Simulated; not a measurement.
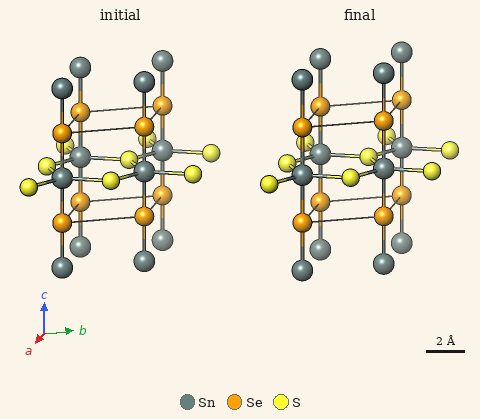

The structure of a crystal of SnSeS (a generated structure, set up in P-6m2) (coarse preliminary run) before (left) and after (right) a relaxation, at one scale.

A ball-and-stick model of the cell of the calculation, seen slightly off an axis.

Level of theory: DFT PBE, scalar-relativistic, plane waves, PAW. (plane-wave cutoff 420 eV; k-point mesh 6 × 6 × 4; occupations gaussian; smearing width 0.1 eV; no spin polarisation; cell and atoms relaxed; force threshold 0.04 eV/Å; at most 70 steps)

**Summarise the run.**

The atoms keep their places relative to the cell (all moves are under 0.005 Å). The drawn cell changes as follows: a = b 4.624 → 4.581 Å (−0.9 %), c 4.959 → 5.277 Å (+6.4 %); the volume changes by +4.4 %. Near-neighbour distances that change, for instance: Se–Sn 2.480 → 2.639 Å, S–Sn 2.670 → 2.645 Å. The space group stays P-6m2 (No. 187). Over 3 accepted moves (4 points after the start) the energy falls by 0.176 eV per cell of the calculation. All forces vanish by symmetry, so only the cell relaxes. The pressure goes from 3.16 to 0.01 GPa. At 1 point the geometry stayed and the basis and grid were re-selected for the new cell (energy shift of 0.9 meV per cell of the calculation at most each time). Cost: 12 s on 1 thread of Intel(R) Xeon(R) 6975P-C (Granite Rapids) (shared host), peak memory 0.38 GiB.
